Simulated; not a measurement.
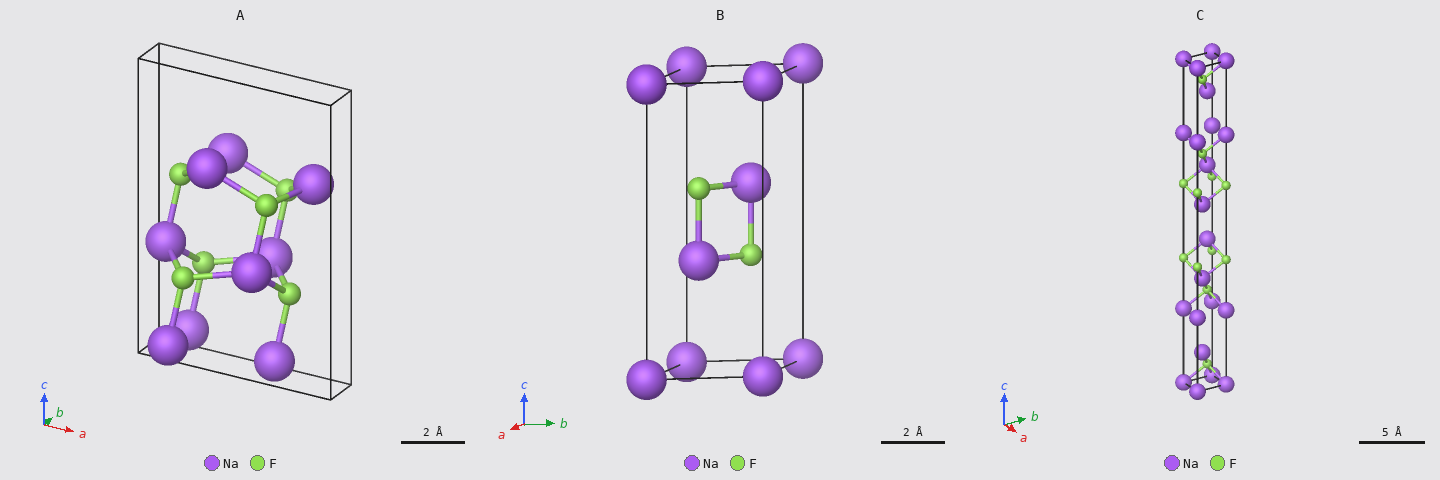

Three structures of Na3F2, each relaxed to rest (conventional cells in solid outline, small ones repeated, each panel with its own scale). Method: DFT PBE, scalar-relativistic, plane waves, PAW, without spin polarisation.

What are the structures shown?

Answer. A: 10 atoms a cell on a base-centred monoclinic lattice, Cm; B: 5 atoms a cell on a primitive hexagonal lattice, P-3m1; C: 15 atoms a cell on a rhombohedral (trigonal R) lattice, R-3m.

Rank them by energy, lowest first.

Answer. C, then A (+50 meV/atom) and B (+95 meV/atom), energies at zero smearing.

Collect the results in a table.

Answer.
| panel | structure | E − E(lowest) (meV/atom) | volume (Å³/atom) | gap (eV) |
| --- | --- | --- | --- | --- |
| C | R-3m | 0 | 17.2 | metal |
| A | Cm | 50 | 21.8 | metal |
| B | P-3m1 | 95 | 24.3 | metal |

Some of these may be structure types tried for this composition rather than known phases, and the most stable form need not be among them. Gaps are taken on the k-mesh, the band path or extra points of each run.

Run times: 3 timed runs behind this (PBE cell relaxation; inputs of 5 atoms) took 21 s to 2.3 min of wall time each, on one thread of Arm Neoverse V2. Launch command: `dft run input.yaml --threads 1 --pin off --max-ram 2560MiB --backend cpu --events-out ev --progress --plain --runs-dir out`. The hosts were shared with other jobs. The program was a development build.
